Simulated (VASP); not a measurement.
# A series of single points on InPd

System: InPd (Fm-3m, 2 atoms in the cell).
Method: Kohn-Sham DFT of a periodic cell, PBE, VASP PAW PBE potentials, recommended, no spin polarisation (VASP 6.6.1).

The 7 runs differ only in the geometry, by an even scaling of the cell at fixed fractional positions. The structure was built on a prototype by a generator; it need not be a known phase.

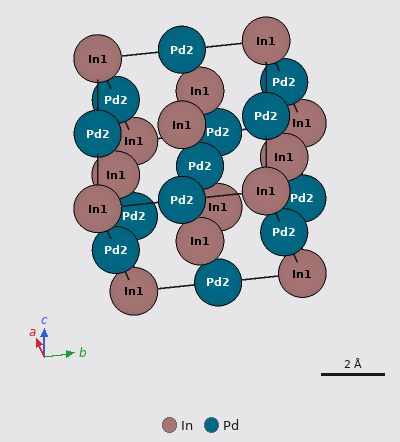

Figure 1. The structure of run 4 (spheres-only view of the cell 4 times as large as that of the calculation, set on its symmetry axes, seen at an oblique angle; atoms are numbered from 1 in the order of the input).

### INCAR of run 4
```
SYSTEM = InPd
PREC     = Accurate       ! precision mode
ENCUT    = 520            ! plane-wave cutoff, eV
EDIFF    = 1E-7           ! SCF threshold, eV
ISMEAR   = -1             ! smearing method
SIGMA    = 0.05           ! smearing width, eV
LREAL    = .False.        ! projectors in reciprocal space
LASPH    = .True.         ! aspherical terms in the spheres
NELM     = 100            ! most SCF steps
ALGO     = Normal         ! electronic algorithm
ISIF     = 2              ! what is computed and relaxed
LWAVE    = .False.        ! write WAVECAR
LCHARG   = .True.         ! write CHGCAR
GGA      = PE             ! functional
LELF     = .True.         ! ELF
LVHAR    = .True.       
NBANDS   = 18             ! bands
```

### KPOINTS of run 4
```
Automatic mesh
0
Gamma
  8 8 8
  0 0 0
```

### POSCAR of run 4
```
InPd
1.0
    0.0000000000      2.7460700000      2.7460700000
    2.7460700000      0.0000000000      2.7460700000
    2.7460700000      2.7460700000      0.0000000000
In Pd
1 1
Direct
    0.0000000000      0.0000000000      0.0000000000
    0.5000000000      0.5000000000      0.5000000000
```

Command:
```bash
cat potpaw_PBE.64/In_d/POTCAR potpaw_PBE.64/Pd/POTCAR > POTCAR
mpirun -np 1 vasp_std > vasp.out
```

Run 2 has the same physical settings and fractional positions; its lattice vectors (Å) are:
```
   0.000000    2.708956    2.708956
   2.708956    0.000000    2.708956
   2.708956    2.708956    0.000000
```

### Results, with one run withheld

```csv
run,volume per atom (Å³),"free energy per atom, from the lowest run given (meV)",pressure (GPa)
1,19.465,24.99,6.48
2,19.880,?,?
3,20.294,3.03,2.04
4,20.708,0.00,0.20
5,21.122,1.43,−1.42
6,21.536,6.81,−2.85
7,21.950,15.63,−4.10
```

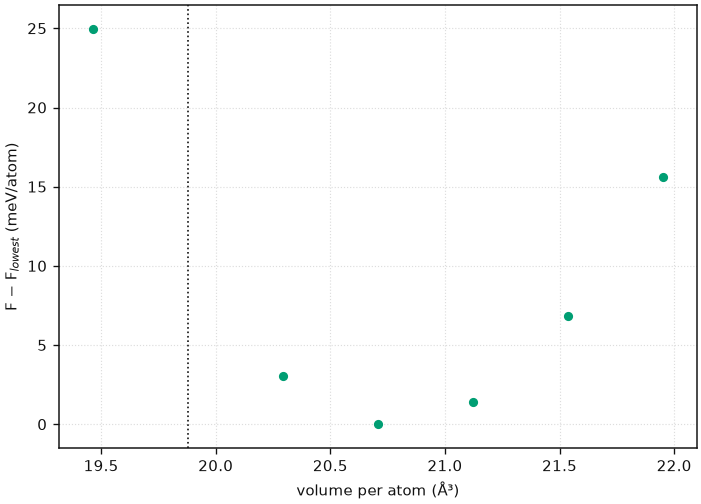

Figure 2. Free energy per atom of the runs given; the dotted line marks run 2.

Estimate the energy of run 2 from the others.

A cubic polynomial in V^(−2/3) (the Birch–Murnaghan form), fitted to the 6 runs given, misses them by at most 0.01 meV per atom. With x = V^(−2/3) − 0.13214 Å⁻², it reads F = −0.029596 − 266.67 x + 7.0444e+05 x² + 3.5799e+06 x³ (meV per atom). At run 2 it gives 11.12 meV per atom, and the run itself gives 11.14. The slope of the fit gives a pressure −dF/dV of 4.20 GPa there, and the run prints 4.12 GPa. The two needn't agree exactly: the fit is approximate, and the printed stress carries an error of its own. The fit has its minimum at 20.774 Å³ per atom, where V d²F/dV² gives 84.8 GPa: the bulk modulus at this level, since symmetry fixes the shape and the positions.

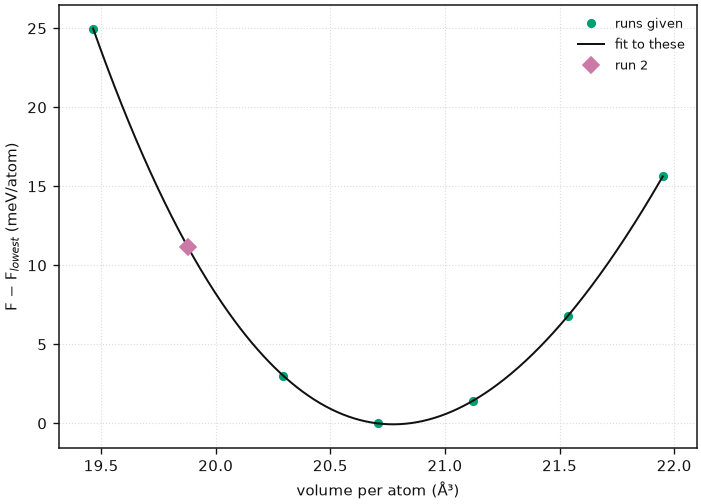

Figure 3. The fit and the withheld run.

### OSZICAR and lines of OUTCAR (run 2)
```
N       E                     dE             d eps       ncg     rms          rms(c)
DAV:   1     0.167103275726E+03    0.16710E+03   -0.11192E+04  1070   0.157E+03
DAV:   2     0.968383146016E+00   -0.16613E+03   -0.15940E+03  1058   0.360E+02
DAV:   3    -0.819097811679E+01   -0.91594E+01   -0.90984E+01  1236   0.890E+01
DAV:   4    -0.840782546487E+01   -0.21685E+00   -0.21669E+00  1262   0.123E+01
DAV:   5    -0.841621672989E+01   -0.83913E-02   -0.83908E-02  1418   0.230E+00    0.518E+00
DAV:   6    -0.830008073039E+01    0.11614E+00   -0.23763E-01  1354   0.670E+00    0.242E+00
DAV:   7    -0.827743104691E+01    0.22650E-01   -0.44901E-02  1372   0.342E+00    0.113E+00
DAV:   8    -0.827249866720E+01    0.49324E-02   -0.13389E-02  1182   0.105E+00    0.335E-01
DAV:   9    -0.827197011530E+01    0.52855E-03   -0.11816E-03  1374   0.526E-01    0.684E-02
DAV:  10    -0.827197737122E+01   -0.72559E-05   -0.36518E-05  1398   0.807E-02    0.287E-02
DAV:  11    -0.827197835781E+01   -0.98659E-06   -0.29120E-06  1190   0.156E-02    0.314E-03
DAV:  12    -0.827197867497E+01   -0.31716E-06   -0.21268E-07  1252   0.400E-03    0.151E-03
DAV:  13    -0.827197857244E+01    0.10253E-06   -0.12430E-08   620   0.123E-03    0.158E-04
DAV:  14    -0.827197854465E+01    0.27790E-07   -0.17734E-09   586   0.444E-04
   1 F= -.82719785E+01 E0= -.82674363E+01  d E =-.908457E-02
[... from OUTCAR:]
  free energy    TOTEN  =        -8.27197854 eV
  energy without entropy =       -8.26289397  energy(sigma->0) =       -8.26743626
 E-fermi :   8.7516     XC(G=0): -11.4234     alpha+bet :-14.6948
  free  energy   TOTEN  =        -8.2719785447 eV
  energy  without entropy=       -8.2628939736  energy(sigma->0) =       -8.26743626
```

Wall time of the runs with 2 atoms in the input: PBE single point, 17 s; PBE equation of state (6 runs), 13 to 19 s each. They ran on one MPI rank of Intel Xeon Platinum 8488C (Sapphire Rapids). Each time covers all that its run computed. The hosts were shared with other jobs, which can slow a run.
